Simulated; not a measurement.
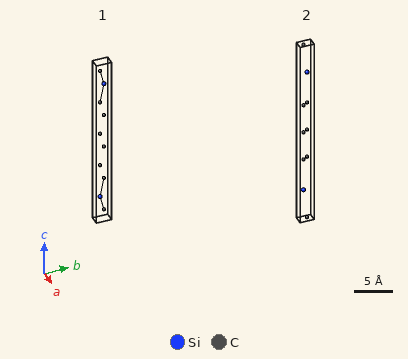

Two geometries of crystalline SiC₄ (a generated structure, set up in P-3m1) (coarse preliminary run), drawn at one scale. One is the start of a relaxation, the other its converged end. The picture is a ball-and-stick view of the cell of the calculation, seen slightly off an axis.

Theory: DFT PBE, scalar-relativistic, plane waves, PAW. (plane-wave cutoff 420 eV; k-point mesh 6 × 6 × 1; occupations gaussian; smearing width 0.1 eV; no spin polarisation; cell and atoms relaxed; force threshold 0.04 eV/Å; at most 70 steps)

Q: Which of the two is the end point?

A: Structure 2 is the relaxed one. The largest moves relative to the cell, 2.30 Å, are those of C atoms. By element the largest moves are C 2.30 Å, Si 0.53 Å. The drawn cell changes as follows: a = b 2.665 → 2.470 Å (−7.3 %), c 21.610 → 24.115 Å (+11.6 %); the volume changes by −4.1 %. Among the contacts that change: C–Si 2.653 → 4.416 Å, C–Si 2.653 → 4.390 Å, C–C 2.653 → 1.426 Å, Si–Si 2.665 → 2.470 Å. New near contacts form: C–C (2.65 → 1.43 Å). The space group stays P-3m1 (No. 164). Over 27 accepted moves (29 points after the start) the energy falls by 41.680 eV per cell of the calculation. Largest force component: 0.28 eV/Å at the start, 0.013 eV/Å at the end. The pressure goes from −24.26 to 0.22 GPa. At 2 points the geometry stayed and the basis and grid were re-selected for the new cell (energy shift of 14.5 meV per cell of the calculation at most each time). The run took 91 s on 1 thread of Intel(R) Xeon(R) Processor @ 2.70GHz, with other jobs on the host, peak memory 0.39 GiB.
